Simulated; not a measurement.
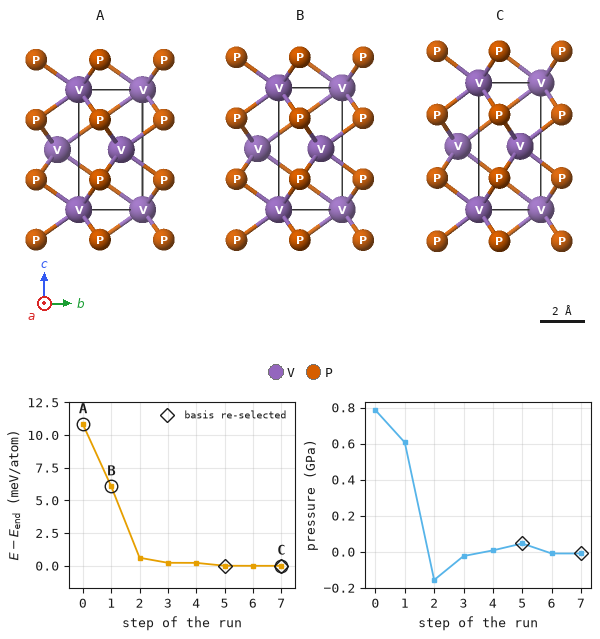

Frames of a relaxation of crystalline VP (a generated structure, set up in P6_3/mmc), marked on the history of the run. The picture is a ball-and-stick view of the cell of the calculation, seen along the a axis.

Case: stacking AB.

Level of theory: DFT PBEsol, scalar-relativistic, plane waves, PAW. Settings: plane-wave cutoff 420 eV; k-point mesh 12 × 12 × 6; occupations gaussian; smearing width 0.1 eV; no spin polarisation; cell and atoms relaxed; force threshold 0.01 eV/Å; at most 45 steps.

Question: Describe the path.

Answer: No atom moves by more than 0.005 Å relative to the cell. The volume changes by +0.4 %, with a = b 3.365 → 3.280 Å (−2.5 %), c 5.479 → 5.787 Å (+5.6 %). Among the contacts that change: P–V 2.377 → 2.383 Å. Bond angles that change, for instance: P–V–P 70.4° → 74.8°, V–P–V 89.9° → 93.0°, P–V–P 90.1° → 87.0°. The space group stays P6_3/mmc (No. 194). The energy falls by 10.8 meV per atom in 5 accepted moves (7 points after the start). All forces vanish by symmetry, so only the cell relaxes. Pressure: 0.79 GPa at the start and −0.01 GPa at the end. At 2 points the geometry stayed and the basis and grid were re-selected for the new cell (energy shift of 0.2 meV per atom at most each time). Cost: 8.2 s on 2 threads of AMD EPYC 9R45 96-Core Processor (Zen 5), on a shared host, peak memory 0.54 GiB. Energy changes below include the shifts from bases selected anew. From step 0 to 1: volume +0.1 %, energy −4.8 meV per atom. From step 1 to 7: volume +0.2 %, energy −6.1 meV per atom.

```
step  E − E(0), meV/atom  pressure, GPa  volume, Å³/atom                      note
   0                0.00           0.79           13.431                          
   1               -4.76           0.61           13.451                          
   2              -10.21          -0.16           13.479                          
   3              -10.60          -0.02           13.479                          
   4              -10.60           0.01           13.476                          
   5              -10.82           0.05           13.476  same geometry, new basis
   6              -10.83          -0.01           13.479                          
   7              -10.83          -0.01           13.479  same geometry, new basis
```
